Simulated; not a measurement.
Input file:

```
crystal:
  lattice:
    - [4.8360953708, -1.8125612748, 0.0095432177]
    - [4.8360953708, 1.8125612748, 0.0095432177]
    - [-2.5796139542, 0.0, 6.7598254137]
  atoms:
    - { symbol: Hf, position: [-0.0073123036, -0.0073123036, 0.0054037878] }
    - { symbol: Si, position: [0.2659281144, 0.2659281144, 0.3842022686] }
    - { symbol: O, position: [0.4627038425, 0.4627038425, 0.4803141507] }
    - { symbol: O, position: [0.2223776084, 0.2223776084, 0.1144624593] }
    - { symbol: O, position: [0.0637964434, 0.0637964434, 0.2997434045] }
    - { symbol: O, position: [0.8101824673, 0.8101824673, 0.4040963768] }
    - { symbol: Si, position: [0.0106053404, 0.0106053404, 0.504544727] }
    - { symbol: Si, position: [0.2348271191, 0.2348271191, 0.8608971503] }
    - { symbol: O, position: [0.4215388858, 0.4215388858, 0.9514064259] }
    - { symbol: O, position: [0.2136296158, 0.2136296158, 0.6061524763] }
    - { symbol: O, position: [0.0446007013, 0.0446007013, 0.7573335788] }
    - { symbol: O, position: [0.7571221652, 0.7571221652, 0.881443194] }
kpoints:
  mp_grid: { grid: [8, 8, 4] }
  band_path:
    path:
      - [0.0, 0.0, 0.0]
      - [-0.2901721112, 0.2901721112, 0.0]
      - [0.2901721112, 0.7098278888, 0.0]
      - [0.5, 0.5, 0.0]
      - [0.5, 0.5, -0.5]
      - [0.2711245724, 0.7288754276, -0.5]
      - [-0.2711245724, 0.2711245724, -0.5]
      - [0.0, 0.0, -0.5]
      - [0.0, 0.5, -0.5]
      - [0.244792, -0.25, 0.0]
      - [0.421875, -0.427083, -0.5]
      - [-0.2611549001, 0.2611549001, 0.0]
    npoints: 1
hamiltonian:
  xc: r2scan
scf:
  occupations: { method: fixed }
  n_extra_bands: 7
output:
  forces: true
  stress: true
  eigenvalues: true
  write_density: true
  write_potential: true
  elf: true
  volumetric_format: npy
```

Below, planes, directions and counts refer to the conventional cell (a = 9.67 Å, b = 3.63 Å, c = 7.24 Å, α = 90.00°, β = 110.77°, γ = 90.00°).

Space group Cm; a cell that goes back to a database of computed crystals (as listed there, or changed since), not necessarily the ambient phase; started from the anatase host prototype, which need not be the ambient phase.

Theory: DFT, r2SCAN, plane waves, PAW.

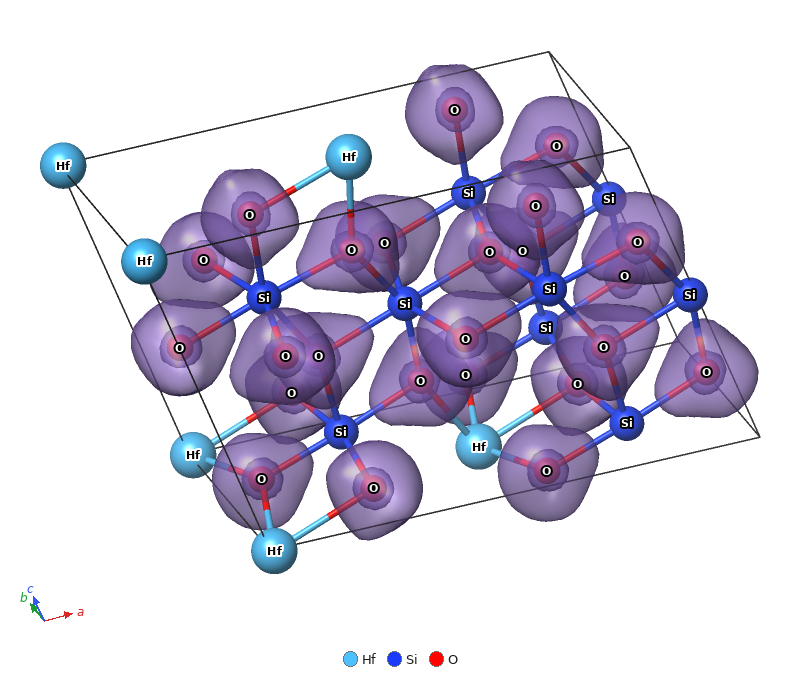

HfSi$_{3}$O$_{8}$. Isosurface of the electron localisation function at 0.7 (purple), seen at an oblique angle. Only the valence region is drawn (cores and ρ < 0.01 e/Å³ removed). Sticks mark near contacts.

In a PAW calculation such maps are meaningful between the atoms, not at the nuclei.

Q: Describe the localisation domains.

A: The ELF exceeds this value in 16 regions on O in which the atom's valence shell and bonds are merged, counted in one cell of 24 atoms. Regions shared between cells count once. Profiles from the grid: Si–O (1.69 Å): the ELF peaks at about 0.85 between the atoms. Hf–O (1.93 Å): the ELF peaks at about 0.85 in the valence shell of O, 0.6 Å from its nucleus, and drops to about 0.20 between the two atoms; no localised pair shows between them.

Cost: the r2SCAN single point behind this (12 atoms in its input) needed 15 s of wall time on one NVIDIA H100 GPU, with 2 threads of AMD EPYC 7R13 (Zen 3). The machine was shared, so the time is rough. The program was a development build.
